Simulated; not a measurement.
Input

```
crystal:
  lattice:
    - [3.453, 0.0, 0.0]
    - [-1.7265, 2.9903857193, 0.0]
    - [0.0, 0.0, 32.0]
  atoms:
    - { symbol: W, position: [0.0, 0.0, 0.5036864663] }
    - { symbol: Se, position: [0.3333333333, 0.6666666667, 0.5587109832] }
    - { symbol: Te, position: [0.6666666667, 0.3333333333, 0.4379297332] }
  periodic: [true, true, false]
basis:
  ecutwfc: 420
kpoints:
  mp_grid: { grid: [12, 12, 1] }
hamiltonian:
  xc: pbe
  dispersion: d3bj
scf:
  occupations: { method: gaussian, width: 0.01 }
output:
  forces: true
  stress: true
  eigenvalues: true
  write_density: true
  write_potential: true
  elf: true
  volumetric_format: npy
```

Launched as:

```sh
dft run input.yaml --threads 1 --pin off --max-ram 3072MiB --backend cpu --events-out ev --progress --plain --runs-dir out
```

Not relaxed (largest force component 1.9 eV/Å).

The calculation used DFT PBE+D3(BJ), scalar-relativistic, plane waves, PAW.

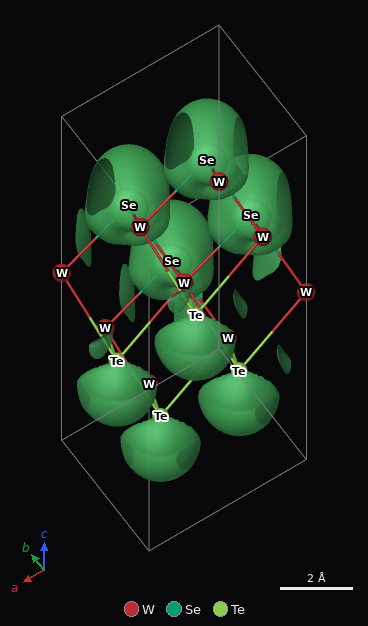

TeWSe (slab). Isosurface of the electron localisation function at 0.65 (green), seen at an oblique angle. Core shells and regions of very low density are left out. Sticks mark near contacts.

In a PAW calculation such maps are meaningful between the atoms, not at the nuclei.

**Identify the bonds, lone pairs and shells in this picture.**

The surface consists of one lobe on Te, pointing away from the bonds (lone pairs) and one region wrapped around Se (its valence shell), counted in one cell of 3 atoms. Counts are for one cell; the picture repeats the cell along the surface.

Values along the shortest contacts:
W–Se (2.66 Å): the ELF is about 0.50 at the midpoint. Te–W (2.90 Å): the ELF peaks at about 0.60 in the valence shell of Te, 1.3 Å from its nucleus, and is about 0.50 at the midpoint.

Cost: the PBE+D3(BJ) single point behind this (3 atoms in its input) took 20 s of wall time on one thread of Arm Neoverse V2. The host was shared, so the time is rough. The program was a development build.
